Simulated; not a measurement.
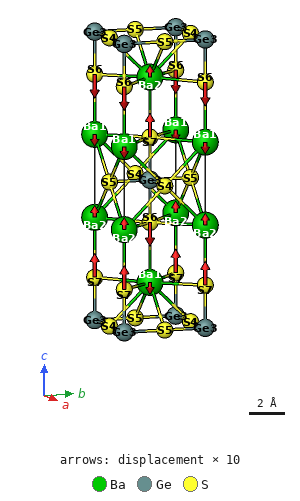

A relaxation of solid Ba$_{2}$GeS$_{4}$ (built on the K2MgH4-139 type type). The starting structure is drawn; red arrows show the displacements (the part carried along by the change of the cell is left out), magnified 10 times.

A ball-and-stick model of the conventional cell (2 times the calculation's cell), seen slightly off an axis. Lengths and directions refer to the drawn axes.

All numbers below come from DFT, PBEsol, plane waves, PAW.

Input
```yaml
crystal:
  lattice:
    - [-2.49308917, 2.49308917, 8.42833606]
    - [2.49308917, -2.49308917, 8.42833606]
    - [2.49308917, 2.49308917, -8.42833606]
  atoms:
    - { symbol: Ba, position: [0.64391956, 0.64391956, 0.0] }
    - { symbol: Ba, position: [0.35608044, 0.35608044, 0.0] }
    - { symbol: Ge, position: [0.0, 0.0, 0.0] }
    - { symbol: S, position: [0.0, 0.5, 0.5] }
    - { symbol: S, position: [0.5, 0.0, 0.5] }
    - { symbol: S, position: [0.85194696, 0.85194696, 0.0] }
    - { symbol: S, position: [0.14805304, 0.14805304, 0.0] }
kpoints:
  mp_grid: { grid: [6, 6, 6] }
hamiltonian:
  xc: pbesol
scf:
  occupations: { method: fermi_dirac, width: 0.03 }
relax:
  f_tol: 0.01
  cell: {}
  max_steps: 120
```

Run as
```bash
dft run input.yaml --threads 4 --pin off --max-ram 4608MiB --backend cpu --events-out ev --progress --plain --runs-dir out
```

Q: Atoms of which element are displaced furthest, and by how much?

A: Sulfur: up to 0.14 Å, against 0.07 Å for barium.

Q: What did the optimiser do to the structure, and how much energy did it gain?

A: The largest moves relative to the cell, 0.14 Å, are those of S6 and S7. S6 goes along −c. By element the largest moves are S 0.14 Å, Ba 0.07 Å. Ge stays in place. The volume changes by −16.8 %, with a = b 4.986 → 4.797 Å (−3.8 %), c 16.857 → 15.159 Å (−10.1 %). Some distances before and after: Ba1–S6 3.507 → 3.083 Å, Ba1–S4 3.479 → 3.193 Å, Ba1–S7 3.526 → 3.403 Å, Ge3–S6 2.496 → 2.388 Å. Bond angles that change, for instance: Ba1–S7–Ba1 177.7° → 170.6°, Ba1–S5–Ba1 91.6° → 97.4°, Ba1–S5–Ba2 88.4° → 82.6°. The space group stays I4/mmm (No. 139). After 6 accepted moves (7 points after the start) the energy has fallen by 1.025 eV per cell of the calculation. The largest force component goes from 0.76 to 0.0012 eV/Å. Pressure: −6.55 GPa at the start and 0.01 GPa at the end. The SCF was repeated once at an unchanged geometry on a basis and grid sized afresh for the cell, which shifted the energy by 1.6 meV per cell of the calculation at most. Cost: 14 s on 4 threads of Intel(R) Xeon(R) 6975P-C (Granite Rapids), on a shared host, peak memory 0.75 GiB.
